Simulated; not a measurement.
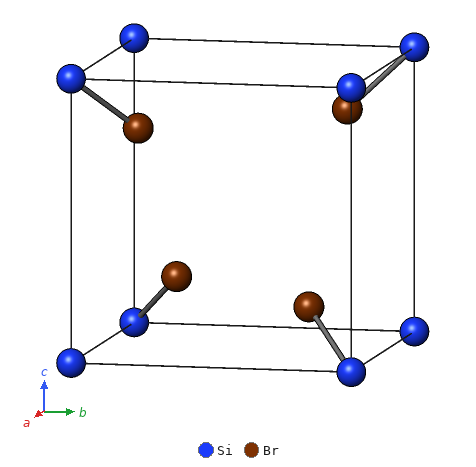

View slightly off an axis, drawn as a ball-and-stick model. The conventional unit cell is drawn as a box. Cell: a = 6.53 Å, b = 6.53 Å, c = 6.53 Å, α = 90.00°, β = 90.00°, γ = 90.00°.

It goes back to a structure type filled with these elements by a generator (whether the compound takes this form wasn't checked). Earlier steps of the study may have refined or changed the cell and positions. It was run through an electronic-structure code as a DFT input.

State composition, symmetry and coordination.

Answer. Composition: SiBr₄. Its lattice is primitive cubic, its space group P-43m (No. 215). Cell content 1 Si, 4 Br; Z = 1. Si bonds to four Br in a tetrahedral arrangement at about 2.2 Å. The neighbours of Br is one Si at about 2.2 Å. The bonds build separate SiBr4 groups.

Computational set-up: DFT r2SCAN, scalar-relativistic, plane waves, PAW, wavefunction cutoff 500 eV, k-point mesh 4×4×4, Gaussian smearing of 0.02 eV, no spin polarisation.

What is the electronic character?

Answer. An insulator at this level, with a gap of 4.71 eV, indirect.

State the Bader charges by element.

Answer. Si +2.66 e; Br -0.67 e.

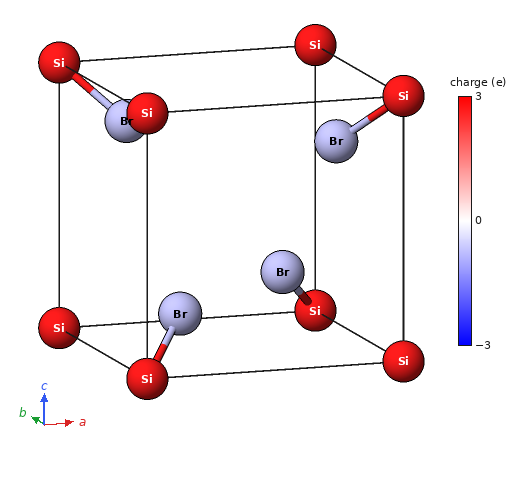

The atoms coloured by those charges. The run's cell of 5 atoms is drawn.

Has the structure come to rest?

Answer. No. The largest force is 0.27 eV/Å, on Br. The pressure is -0.6 GPa, so the cell would contract.

Run time: the r2SCAN single point behind this (5 atoms in its input) needed 2.2 min on one thread of Arm Neoverse V1, with a peak memory of 0.96 GiB. Command: `dft run input.yaml --threads 1 --pin off --max-ram 2048MiB --backend cpu --events-out ev --progress --plain --runs-dir out`. The host was shared, so the time is rough. The program was a development build.
